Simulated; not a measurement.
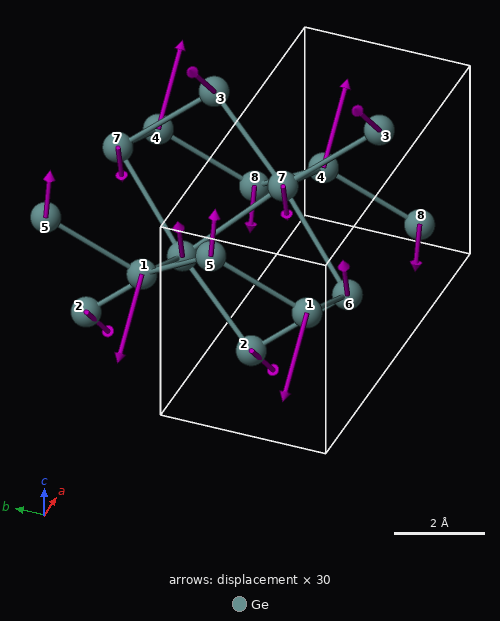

A relaxation of crystalline Ge (a generated structure, set up in Pnma). The starting structure is drawn; purple arrows show the displacements (the part carried along by the change of the cell is left out), 30 times their true length.

A ball-and-stick model of the cell of the calculation, repeated 1 × 2 × 1 with one cell outlined, seen from a free direction.

The calculation used an electronic-structure code, DFT PBE, scalar-relativistic, plane waves, PAW.

The input:
```yaml
crystal:
  lattice:
    - [8.4651586552, 0.0, 0.0]
    - [0.0, 3.9826975556, 0.0]
    - [0.0, 0.0, 5.1065238824]
  atoms:
    - { symbol: Ge, position: [0.1572598959, 0.25, 0.5297062983] }
    - { symbol: Ge, position: [0.3427401041, 0.75, 0.0297062983] }
    - { symbol: Ge, position: [0.6572598959, 0.25, 0.9702937017] }
    - { symbol: Ge, position: [0.8427401041, 0.75, 0.4702937017] }
    - { symbol: Ge, position: [0.0628221529, 0.75, 0.8295463311] }
    - { symbol: Ge, position: [0.4371778471, 0.25, 0.3295463311] }
    - { symbol: Ge, position: [0.5628221529, 0.75, 0.6704536689] }
    - { symbol: Ge, position: [0.9371778471, 0.25, 0.1704536689] }
basis:
  ecutwfc: 420
kpoints:
  mp_grid: { grid: [6, 10, 8] }
hamiltonian:
  xc: pbe
scf:
  occupations: { method: gaussian, width: 0.1 }
output:
  forces: true
  stress: true
  eigenvalues: true
relax:
  adjacent_minimum: "off"
  f_tol: 0.01
  max_steps: 80
  cell: { stress_tol: 0.05 }
```

Run as
```bash
dft run input.yaml --threads 1 --pin off --max-ram 2560MiB --backend cpu --events-out ev --progress --plain --runs-dir out
```

> What happened in the run?

The largest moves relative to the cell, 0.070 Å, are those of Ge1, Ge2, Ge3 and Ge4. Ge1 goes along [−1 0 −2]. The volume changes by +0.2 %, with a 8.465 → 8.545 Å (+0.9 %), b 3.983 → 3.883 Å (−2.5 %), c 5.107 → 5.200 Å (+1.8 %). Some distances before and after: Ge5–Ge8 2.851 → 2.800 Å, Ge1–Ge6 2.581 → 2.611 Å, Ge1–Ge5 2.636 → 2.654 Å. Bond angles that change, for instance: Ge5–Ge1–Ge5 98.1° → 94.0°, Ge5–Ge1–Ge8 101.0° → 104.0°, Ge1–Ge5–Ge4 79.0° → 76.0°. The space group stays Pnma (No. 62). The energy falls by 1.6 meV per atom in 6 accepted moves (8 points after the start). Largest force component: 0.048 eV/Å at the start, 0.0029 eV/Å at the end. The pressure goes from 0.23 to 0.00 GPa. The line search rejected the trial step at point 4 of the run, counted from 0. At 1 point the geometry stayed and the basis and grid were re-selected for the new cell (energy shift of less than 0.05 meV per atom at most each time). The run took 16 min on 1 thread of Intel(R) Xeon(R) Platinum 8488C (Sapphire Rapids), on a shared host, peak memory 1.1 GiB.
